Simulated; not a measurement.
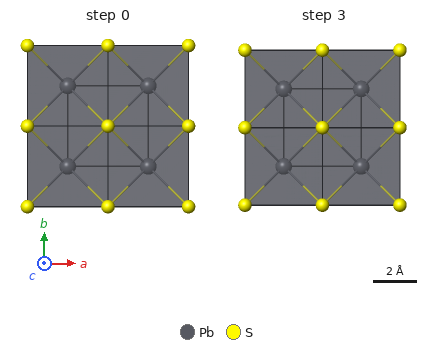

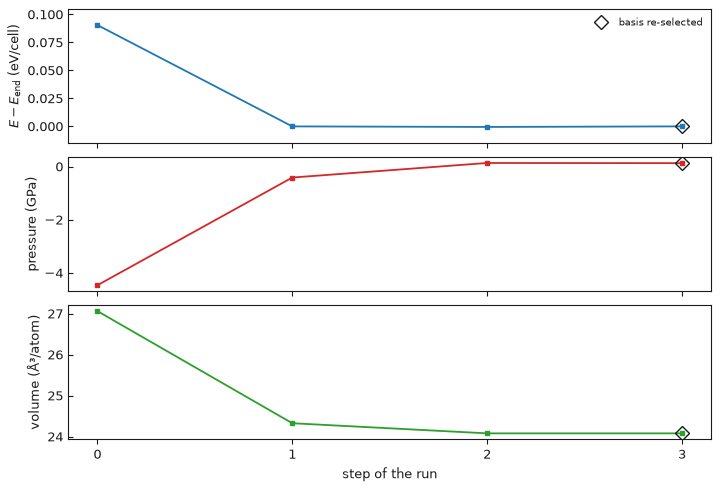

First and last geometry of a relaxation of crystalline PbS (built on the caesium chloride_221 type) (coarse preliminary run), with the history of the run. Style: polyhedral. Shown: the cell of the calculation, along the c axis.

Case: caesium chloride type (Pm-3m, No. 221).

Computed with DFT PBE, scalar-relativistic, plane waves, PAW. Set-up: plane-wave cutoff 420 eV; k-point mesh 4 × 4 × 4; occupations gaussian; smearing width 0.1 eV; no spin polarisation; cell and atoms relaxed; force threshold 0.04 eV/Å; at most 70 steps.

> Did the run converge, and what did it change?

It converged. No atom moves by more than 0.005 Å relative to the cell. The drawn cell changes as follows: a = b = c 3.783 → 3.638 Å (−3.8 %); the volume changes by −11.0 %. Near-neighbour distances that change, for instance: Pb–S 3.276 → 3.151 Å. The space group stays Pm-3m (No. 221). The energy falls by 90.5 meV per cell of the calculation in 2 accepted moves (3 points after the start). All forces vanish by symmetry, so only the cell relaxes. The pressure goes from −4.46 to 0.13 GPa. At 1 point the geometry stayed and the basis and grid were re-selected for the new cell (energy shift of 0.5 meV per cell of the calculation at most each time). Cost: 3 s on 1 thread of Arm Neoverse V2, with other jobs on the host, peak memory 0.28 GiB.

```csv
step,"E − E(0), meV/atom","pressure, GPa","volume, Å³/atom",note
0,0.00,-4.46,27.062,
1,-45.27,-0.41,24.326,
2,-45.51,0.14,24.079,
3,-45.26,0.13,24.079,"same geometry, new basis"
```

Limits of the set-up: the k-point mesh may be coarse for a cell with partly filled bands.
